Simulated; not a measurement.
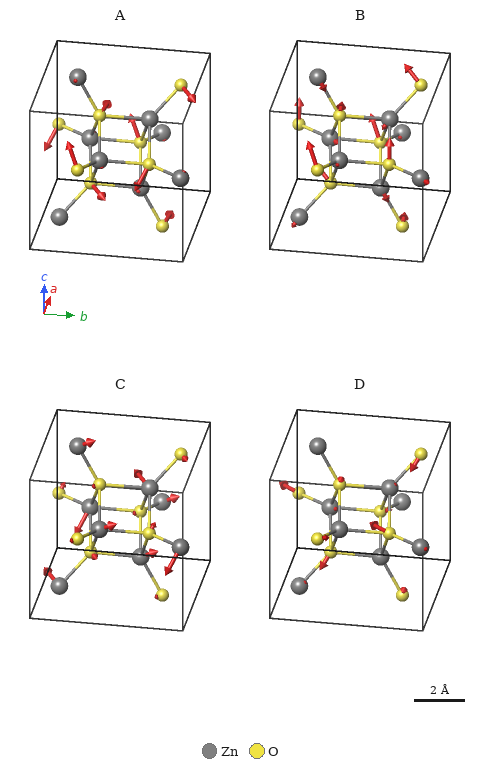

Four optical modes of solid ZnO (a generated structure) at the zone centre, in no order (one member of each degenerate set). The red arrows are the displacements of the atoms (eigenvector over the root of the mass), of arbitrary overall length and sign. Style: ball-and-stick. Shown: the conventional cell (2 times the calculation's cell), from a free direction. Lengths and directions refer to the drawn axes.

All numbers below come from DFT PBE, scalar-relativistic, plane waves, PAW. Settings: plane-wave cutoff 420 eV; k-point mesh 6 × 6 × 6; occupations fixed; no spin polarisation.

Frequencies are those without the non-analytic (LO–TO) term.

Question: Rank the modes by frequency, softest first.

Answer: C (108 cm⁻¹), A (309 cm⁻¹), B (370 cm⁻¹), D (578 cm⁻¹). C, T₁: Atoms of one kind move against one another, with no net shift of any sublattice; it mainly bends the O–Zn bonds; the kinetic energy is shared as Zn 98 %, O 2 %. A, E: Atoms of one kind move against one another, with no net shift of any sublattice; the kinetic energy is shared as O 98 %, Zn 2 %. B, T₂: The kinetic energy is shared as O 70 %, Zn 30 %. D, T₂: It stretches the shortest O–Zn bonds (1.88 Å); the kinetic energy is shared as O 96 %, Zn 4 %.

Cost: the PBE phonon run behind this needed 5.5 min of wall time on one thread of Arm Neoverse V2, with a peak memory of 1.7 GiB. Launch command: `dft run input.yaml --threads 1 --pin off --max-ram 2560MiB --backend cpu --events-out ev --progress --plain --runs-dir out`. The host was shared with other jobs. The program was a development build.
